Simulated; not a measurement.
Structure (in its standard cell), the end point of a relaxation in a fixed cell with DFT r2SCAN, scalar-relativistic, plane waves, PAW:

```
Mn
1.0
     8.63869    0.00000    0.00000
     0.00000    8.63869    0.00000
     0.00000    0.00000    8.63869
Mn
58
Direct
  0.00000 0.00000 0.00000
  0.17758 0.17758 0.17758
  0.32242 0.32242 0.67758
  0.32242 0.67758 0.32242
  0.67758 0.32242 0.32242
  0.71908 0.09102 0.09102
  0.28092 0.90898 0.09102
  0.28092 0.09102 0.90898
  0.21908 0.40898 0.40898
  0.09102 0.71908 0.09102
  0.90898 0.28092 0.09102
  0.40898 0.21908 0.40898
  0.09102 0.28092 0.90898
  0.09102 0.09102 0.71908
  0.40898 0.40898 0.21908
  0.90898 0.09102 0.28092
  0.09102 0.90898 0.28092
  0.96858 0.35503 0.35503
  0.53142 0.14497 0.85503
  0.53142 0.85503 0.14497
  0.46858 0.14497 0.14497
  0.35503 0.96858 0.35503
  0.14497 0.53142 0.85503
  0.14497 0.46858 0.14497
  0.85503 0.53142 0.14497
  0.35503 0.35503 0.96858
  0.14497 0.14497 0.46858
  0.14497 0.85503 0.53142
  0.85503 0.14497 0.53142
  0.50000 0.50000 0.50000
  0.67758 0.67758 0.67758
  0.82242 0.82242 0.17758
  0.82242 0.17758 0.82242
  0.17758 0.82242 0.82242
  0.21908 0.59102 0.59102
  0.78092 0.40898 0.59102
  0.78092 0.59102 0.40898
  0.71908 0.90898 0.90898
  0.59102 0.21908 0.59102
  0.40898 0.78092 0.59102
  0.90898 0.71908 0.90898
  0.59102 0.78092 0.40898
  0.59102 0.59102 0.21908
  0.90898 0.90898 0.71908
  0.40898 0.59102 0.78092
  0.59102 0.40898 0.78092
  0.46858 0.85503 0.85503
  0.03142 0.64497 0.35503
  0.03142 0.35503 0.64497
  0.96858 0.64497 0.64497
  0.85503 0.46858 0.85503
  0.64497 0.03142 0.35503
  0.64497 0.96858 0.64497
  0.35503 0.03142 0.64497
  0.85503 0.85503 0.46858
  0.64497 0.64497 0.96858
  0.64497 0.35503 0.03142
  0.35503 0.64497 0.03142
```

### Predict the [110] zone-axis pattern (200 kV, kinematic, B = 1 Å²).

The spots form a rectangular net whose two shortest vectors correspond to d = 6.11 Å and 4.32 Å, 90.0° apart. They are 1 -1 0 (itself too weak to see) and 0 0 2 (weak). The pattern has symmetry 2mm. The lattice centring (I) removes all reflections that break h + k + l = 2n; reflections such as 1 -1 0 are allowed by the space group alone, but for these atoms absent or too weak to see.

Strongest reflections with d > 1.68 Å, one of each family (|F|² from tabulated Gaussian fits of the electron scattering factors, times a small damping for the curvature of the Ewald sphere):

```
   hkl  d (Å)  I (strongest = 100)
3 -3 0  2.036                  100
1 -1 4  2.036                   90
3 -3 2  1.842                   35
 0 0 4  2.160                   26
2 -2 4  1.763                   15
2 -2 2  2.494                    3
```

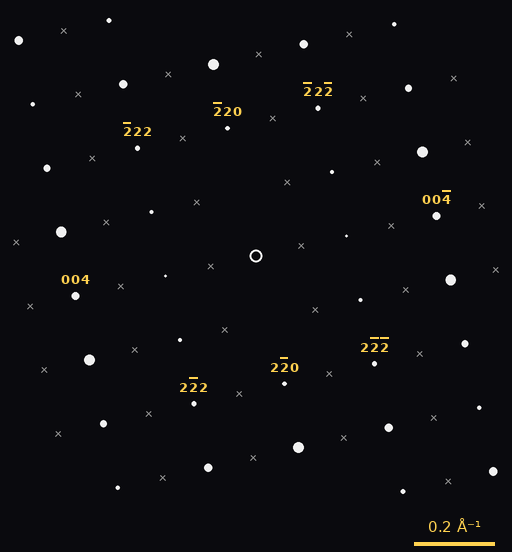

Calculated pattern, seen from the source side with [110] pointing towards the source; crosses mark the places of extinct reflections.
